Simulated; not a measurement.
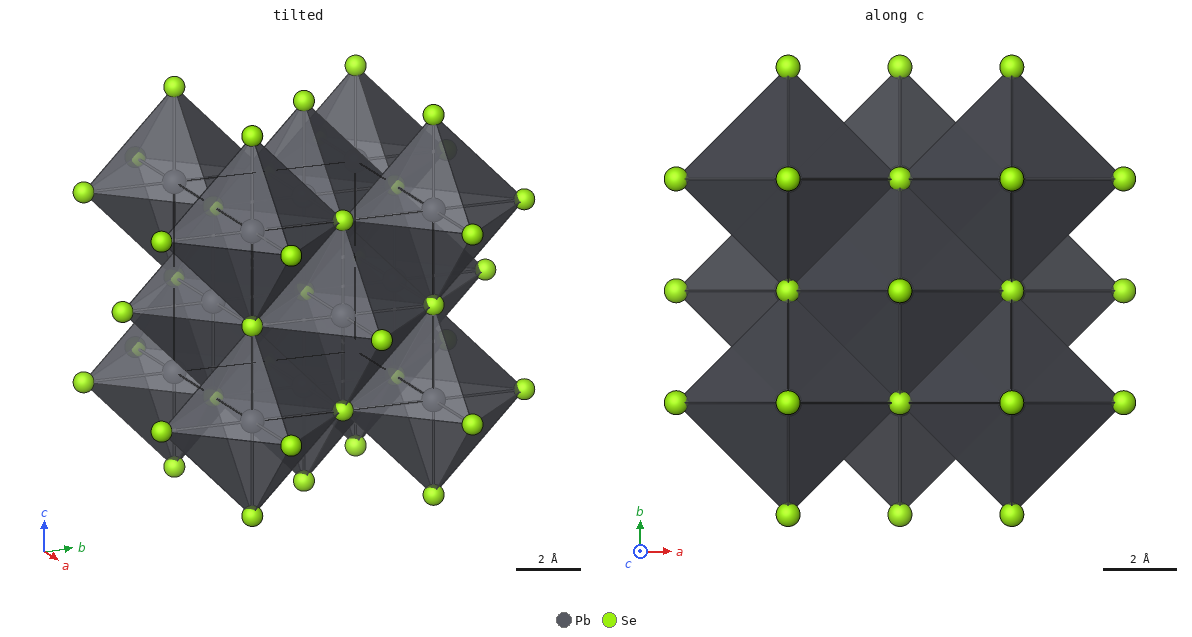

The figure gives a polyhedral picture of the atoms, viewed slightly off an axis and along the c axis. The frame is the conventional unit cell; atoms at its boundary are shown with their periodic copies. Some atoms of the next cells are drawn as well.

PbSe, rock salt (NaCl type), space group Fm-3m (No. 225), a = 6.177 Å, b = 6.177 Å, c = 6.177 Å, α = 90.00°, β = 90.00°, γ = 90.00°. Origin of the cell: a structure type filled with these elements by a generator (whether the compound takes this form wasn't checked). Earlier steps of the study may have refined or changed the cell and positions. It went into a calculation with the program.

This one geometry was computed with an electronic-structure code (DFT, plane waves, PAW) at five levels of theory: r2SCAN, PBE with spin-orbit coupling, PBE0, HSE06 and PBE. It was relaxed beforehand with r2SCAN.

**How does the band gap change with the level of theory?**

PBE with spin-orbit coupling: a gap of 0.12 eV, direct; PBE: a gap of 0.37 eV, direct; r2SCAN: a gap of 0.66 eV, direct; HSE06: a gap of 0.79 eV, direct; PBE0: a gap of 1.34 eV, direct.

**Collect the results in a table.**

| level | cutoff (eV) | k-mesh of the run's cell | gap (eV) | pressure (GPa) |
| --- | --- | --- | --- | --- |
| r2SCAN | 500 | 8×8×8 | 0.66 | 0.0 |
| PBE with spin-orbit coupling | 420 | 8×8×8 | 0.12 | 0.6 |
| PBE0 | 420 | 6×6×6 | 1.34 | -0.1 |
| HSE06 | 420 | 6×6×6 | 0.79 | -0.2 |
| PBE | 420 | 8×8×8 | 0.37 | 0.9 |

Gaps are taken on the k-mesh, the band path or extra points of each run.

Run times: 5 timed runs behind this (inputs of 2 atoms) took 1.8 to 87 s of wall time each (median 7.5 s), on 2 threads of Arm Neoverse V1. Among them: PBE band structure, 1.8 s; r2SCAN single point, 3.4 s; PBE0 single point, 87 s; HSE06 single point, 87 s. The times give a sense of scale, and aren't a controlled comparison. The hosts were shared, so the times are rough. The program was a development build.
